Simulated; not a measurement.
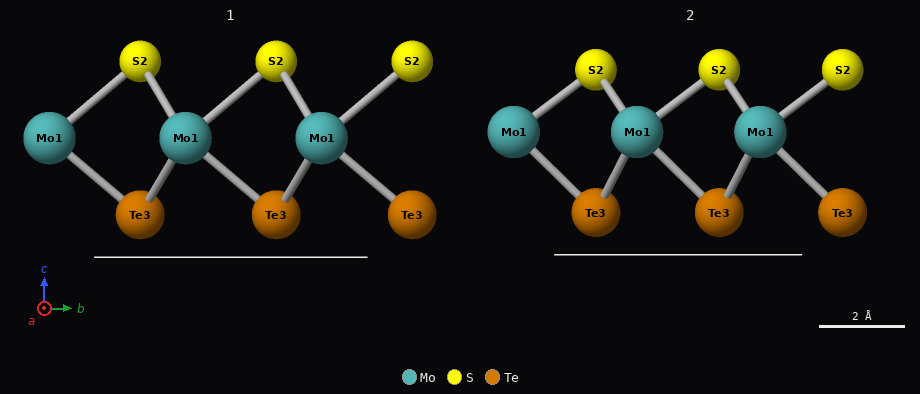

Two geometries of a slab of composition TeMoS, drawn at one scale. One is the start of a relaxation, the other its converged end. A ball-and-stick model of the 1 × 2 repeat of the cell, outlined in the plane, without the vacuum, seen along the a axis.

Computed with DFT, PBE, plane waves, PAW. Settings: plane-wave cutoff 420 eV; k-point mesh 12 × 12 × 1; occupations fermi dirac; smearing width 0.02 eV; no spin polarisation; cell and atoms relaxed; force threshold 0.005 eV/Å.

> Which geometry has the lower energy?

Structure 2 is the relaxed one. The energy falls by 1.575 eV per cell of the calculation in 6 accepted moves (7 points after the start). Largest force component: 3.4 eV/Å at the start, 0.00085 eV/Å at the end. The SCF was repeated once at an unchanged geometry on a basis and grid sized afresh for the cell, which shifted the energy by 1.6 meV per cell of the calculation at most. The largest move relative to the cell and the layer's centre is that of S2, 0.20 Å along the normal (−c). Largest moves by element: S 0.20 Å, Mo 0.14 Å, Te 0.05 Å. In the plane the drawn cell goes a 3.714 → 3.367 Å (−9.3 %), b 7.429 → 6.735 Å (−9.3 %). Among the contacts that change: Mo1–S2 2.808 → 2.438 Å, Te3–Te3 3.714 → 3.367 Å, Mo1–Te3 2.808 → 2.721 Å. Bond angles that change, for instance: Mo1–Te3–Mo1 82.8° → 76.5°, Te3–Mo1–Te3 82.8° → 76.5°, S2–Mo1–S2 82.8° → 87.3°. The program noted that it reset the height of the cell.
